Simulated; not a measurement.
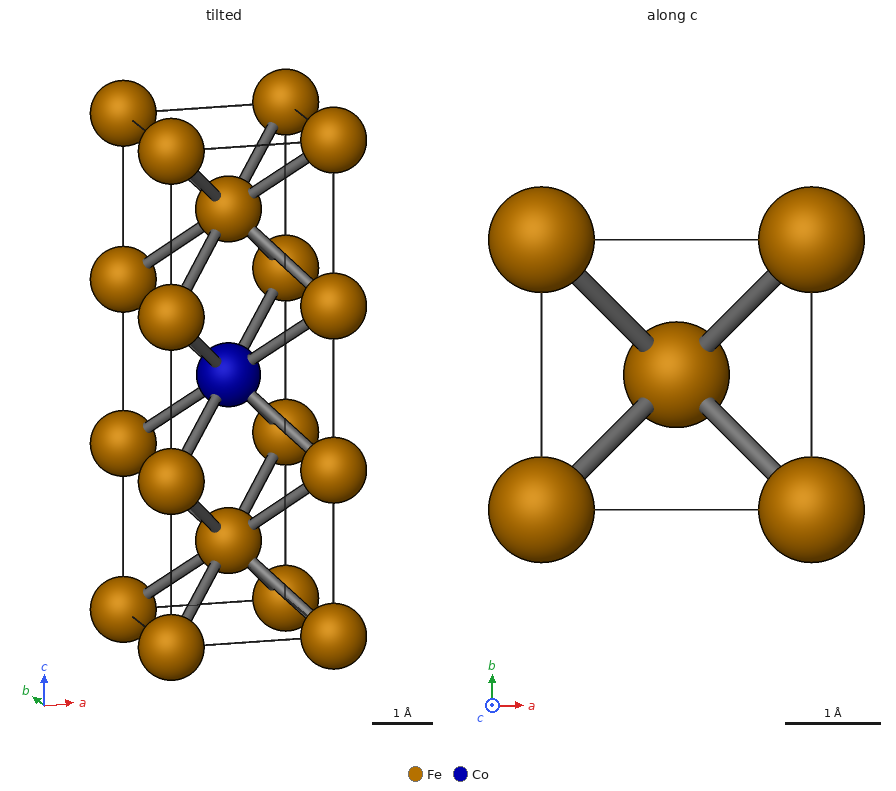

Ball-and-stick drawing of the structure, looking slightly off an axis and along the c axis. Atoms at the boundary of the conventional unit cell (the box) are drawn once for each face, edge or corner they touch. Cell: a = 2.84 Å, b = 2.84 Å, c = 8.56 Å, α = 90.00°, β = 90.00°, γ = 90.00°.

The structure was taken from a structure type filled with these elements by a generator (whether the compound takes this form wasn't checked). Earlier steps of the study may have refined or changed the cell and positions. The program was used for an electronic-structure calculation on it.

Question: What is this?

Answer: The formula is Fe₅Co. The space group is P4/mmm (No. 123); the lattice is primitive tetragonal. Atoms per cell: 6 (5 Fe, 1 Co). The coordination, counted out to bonding distance, is Fe 8 and Co 8. Some metal-metal contacts may not be counted.

Electronic-structure method: DFT PBE, scalar-relativistic, plane waves, PAW. Parameters: a 420 eV plane-wave basis, k-point mesh 14×14×6, Gaussian smearing of 0.1 eV, collinear spins.

Question: Which atoms carry magnetic moments in this run, and how do they order?

Answer: The state reached is ferromagnetic. Sizes: Fe 2.3 to 2.6 μB and Co 1.8 μB; net moment 13.9 μB in the run's cell of 6 atoms.

Question: What does the calculation say: metal or gapped?

Answer: No gap: in this calculation bands cross the Fermi level.

Question: Predict the Bader charges.

Answer: Fe 0.00 to +0.11 e; Co -0.20 e.

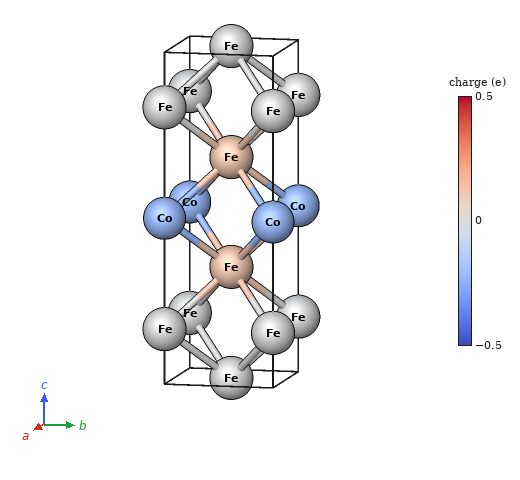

The atoms coloured by those charges. The run's cell of 6 atoms is drawn, so axes and origin can differ from the first picture.

Question: Does the calculation find this structure at rest?

Answer: Yes. All forces vanish to within 0.01 eV/Å. The pressure is 0.0 GPa, close to zero.

Timing: the run behind this (6 atoms in its input, 2 SCF iterations) took 3.8 min on one thread of Intel Xeon Platinum 8259CL (Skylake/Cascade Lake), with a peak memory of 1.1 GiB. Launch command: `dft run input.yaml --threads 1 --pin off --max-ram 2560MiB --backend cpu --events-out ev --progress --plain --runs-dir out`. The host was shared with other jobs. The program was a development build.
